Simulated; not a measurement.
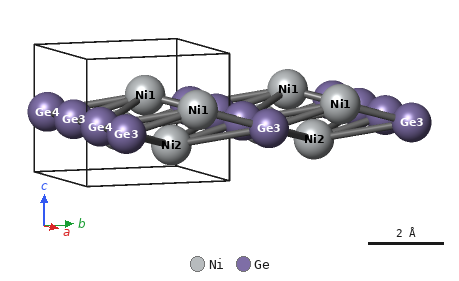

Solid NiGe (built on the random type) (coarse preliminary run), before the relaxation. The picture is a ball-and-stick view of the cell of the calculation, repeated 2 × 2 × 1 with one cell outlined, seen slightly off an axis.

Case: random cell with space group Pmma (No. 51).

Method: DFT PBE, scalar-relativistic, plane waves, PAW.

The input:
```yaml
crystal:
  lattice:
    - [3.9656635492, 0.0, 0.0]
    - [0.0, 4.0826320951, 0.0]
    - [0.0, 0.0, 3.426491142]
  atoms:
    - { symbol: Ni, position: [0.75, 0.5, 0.6666666667], spin: 2.0 }
    - { symbol: Ni, position: [0.25, 0.5, 0.3333333333], spin: 2.0 }
    - { symbol: Ge, position: [0.75, 0.0, 0.5] }
    - { symbol: Ge, position: [0.25, 0.0, 0.5] }
basis:
  ecutwfc: 420
kpoints:
  mp_grid: { grid: [4, 4, 6] }
hamiltonian:
  xc: pbe
scf:
  occupations: { method: gaussian, width: 0.1 }
  lower_state_search: "off"
output:
  forces: true
  stress: true
  eigenvalues: true
  populations: true
magnetization:
  spin_polarized: true
relax:
  adjacent_minimum: "off"
  f_tol: 0.04
  max_steps: 70
  cell: { stress_tol: 0.4 }
```

Launched with:
```bash
dft run input.yaml --threads 1 --pin off --max-ram 2560MiB --backend cpu --events-out ev --progress --plain --runs-dir out
```

### Predict the outcome.

The largest moves relative to the cell, 1.01 Å, are those of Ge3 and Ge4. Ge3 goes along −c. Largest moves by element: Ge 1.01 Å, Ni 0.34 Å. The drawn cell changes as follows: a 3.966 → 4.144 Å (+4.5 %), b 4.083 → 3.126 Å (−23.4 %), c 3.426 → 4.059 Å (+18.5 %); the volume changes by −5.2 %. Among the contacts that change: Ge3–Ge4 3.959 → 2.901 Å, Ni1–Ge3 3.510 → 2.561 Å, Ge3–Ge4 (another image) 1.983 → 2.900 Å, Ni1–Ni2 2.288 → 2.901 Å. Bond angles that change, for instance: Ge3–Ni1–Ge3 148.7° → 75.2°, Ge4–Ni1–Ge4 157.3° → 180.0°, Ge4–Ni1–Ge4 86.2° → 105.9°. The space group (tolerance 0.01 Å) goes from Pmma (No. 51) to Cmmm (No. 65). Over 18 accepted moves (20 points after the start) the energy falls by 1729 meV per atom. The largest force component goes from 2.6 to 0.00042 eV/Å. Pressure: 55.35 GPa at the start and 0.03 GPa at the end. At 2 points the geometry stayed and the basis and grid were re-selected for the new cell (energy shift of 6.6 meV per atom at most each time). The program noted that the starting moments weren't kept. The run took of the order of 8 core-minutes on a shared host.

History of the run:

| step | E − E(0), meV/atom | largest force component, eV/Å | pressure, GPa | volume, Å³/atom | note |
| --- | --- | --- | --- | --- | --- |
| 0 | 0.00 | 2.6096 | 55.35 | 13.869 |  |
| 1 | -480.62 | 1.6819 | 32.52 | 14.799 |  |
| 2 | -819.12 | 1.4112 | 15.49 | 15.566 |  |
| 3 | -1097.75 | 1.6568 | 3.06 | 15.828 |  |
| 4 | -1355.25 | 1.5815 | -1.86 | 15.009 |  |
| 5 | -1549.10 | 1.0120 | -2.70 | 14.071 |  |
| 6 | -1618.86 | 0.6948 | -0.27 | 13.609 |  |
| 7 | -1631.87 | 0.2798 | 1.98 | 13.384 |  |
| 8 | -1641.36 | 0.0085 | 0.75 | 13.476 |  |
| 9 | -1643.40 | 0.0085 | -0.22 | 13.597 |  |
| 10 | -1646.62 | 0.0435 | 0.20 | 13.595 |  |
| 11 | -1667.25 | 0.0272 | -0.18 | 13.528 |  |
| 12 | -1696.46 | 0.0472 | 0.92 | 13.309 |  |
| 13 | -1710.16 | 0.0412 | -0.29 | 13.284 |  |
| 14 | -1719.13 | 0.0481 | 1.12 | 13.033 |  |
| 15 | -1719.45 | 0.0019 | -0.50 | 13.153 |  |
| 16 | -1719.62 | 0.0095 | 0.01 | 13.105 |  |
| 17 | -1726.17 | 0.0095 | 1.01 | 13.105 | same geometry, new basis |
| 18 | -1728.92 | 0.0010 | 0.27 | 13.136 |  |
| 19 | -1729.16 | 0.0004 | 0.03 | 13.146 |  |
| 20 | -1729.18 | 0.0004 | 0.03 | 13.146 | same geometry, new basis |

Final geometry:

```
Ni Ge
1.0
     4.14431    0.00000    0.00000
     0.00000    3.12582    0.00000
     0.00000    0.00000    4.05931
Ni Ge
2 2
Direct
  0.75000 0.50000 0.75015
  0.25000 0.50000 0.24985
  0.75000 0.00000 0.25006
  0.25000 0.00000 0.74994
```

The end point in the same view:

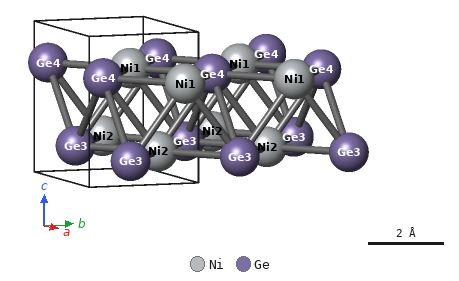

Limits of the set-up: the k-point mesh may be coarse for a cell with partly filled bands.
